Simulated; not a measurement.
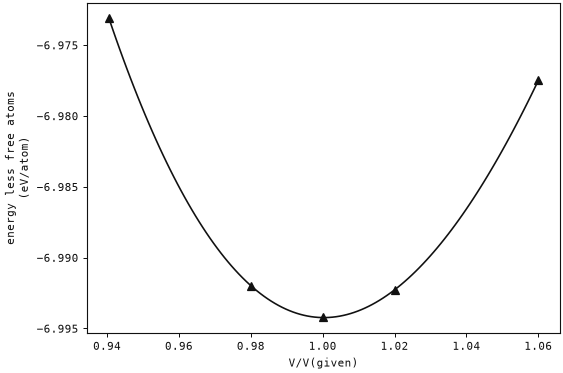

Plotted: energy less free atoms against V/V(given) for Co, space group Fd-3m (No. 227).

The given structure:
```
Co
1.0
     0.00000    2.53929    2.53929
     2.53929    0.00000    2.53929
     2.53929    2.53929    0.00000
Co
2
Direct
  0.00000 0.00000 0.00000
  0.25000 0.25000 0.25000
```

Calculation: periodic Kohn-Sham DFT of a crystal at fixed atoms, scaled to the stated factor times the given cell; pressure positive in compression, energy less spherical unpolarised free atoms. Level: PBE, collinear spin. The state reached is ferromagnetic.

- method: all-electron LAPW
- relativity: scalar
- k mesh: 12×12×12
- occupations: Fermi–Dirac
- smearing width: 0.05 eV
- basis error target: 0.5 (meV/atom)
- nucleus: Gaussian

V(given) is 16.37 Å³/atom.

From this curve and the settings, what does the calculation give for the pressure and cell moment at the same points?

The pressure falls from 7.3 GPa at V/V(given) 0.941 to −5.2 GPa at 1.060, and changes sign near 1.000. The cell moment rises from 3.402 μB at V/V(given) 0.941 to 3.504 μB at 1.060.

```csv
V/V(given),pressure (GPa),cell moment (μB)
0.941,7.3,3.402
0.980,2.2,3.444
1.000,0.0,3.456
1.020,-1.9,3.469
1.060,-5.2,3.504
```

Caveats: the moment on Co can depend on the start.

Run times: 5 timed runs behind this (inputs of 2 atoms) needed 54 to 83 s of wall time each (median 59 s), on one thread (processor not recorded). Launch command: `dft run input.yaml --threads 1 --pin off --max-ram 3072MiB --backend cpu --events-out ev --progress --plain --runs-dir out`. The program was a development build.
